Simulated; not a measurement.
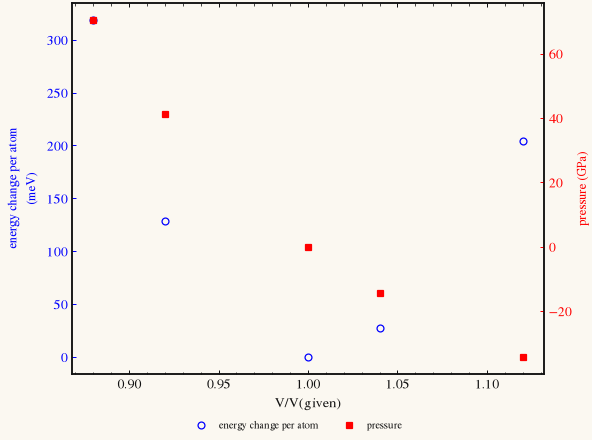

The plot gives the computed energy change per atom and pressure against V/V(given) for Ir, space group P6_3/mmc (No. 194).

Starting cell:
```yaml
crystal:
  lattice:
    - [2.69700, 0.00000, 0.00000]
    - [-1.34850, 2.33567, 0.00000]
    - [0.00000, 0.00000, 8.81118]
  atoms:
    - { symbol: Ir, position: [0.00000, 0.00000, 0.00000] }
    - { symbol: Ir, position: [0.00000, 0.00000, 0.50000] }
    - { symbol: Ir, position: [0.33333, 0.66667, 0.25000] }
    - { symbol: Ir, position: [0.66667, 0.33333, 0.75000] }
```

Method: plane-wave DFT, scalar-relativistic PAW made under PBE with cores redone for the functional, no dispersion; the given relaxed cell is scaled uniformly, energy at zero smearing counts from the unscaled cell, pressure at the given Fermi-Dirac smearing is positive in compression. Level: LDA, no spin polarisation.

- wave cutoff: 420 eV
- smearing width: 0.1 eV
- k mesh: 15×15×4

V(given) is 13.88 Å³/atom.

The points at V/V(given) 0.96 and 1.08 are left out of the plot. What values does the calculation give there?

```tsv
V/V(given)	energy change per atom (meV)	pressure (GPa)
0.96	29	18
1.08	99	-26
```

Time and hardware: 7 timed runs behind this (inputs of 4 atoms) needed 2.9 to 5.2 s of wall time each (median 4.1 s), on 2 threads (processor not recorded). The program was a development build.
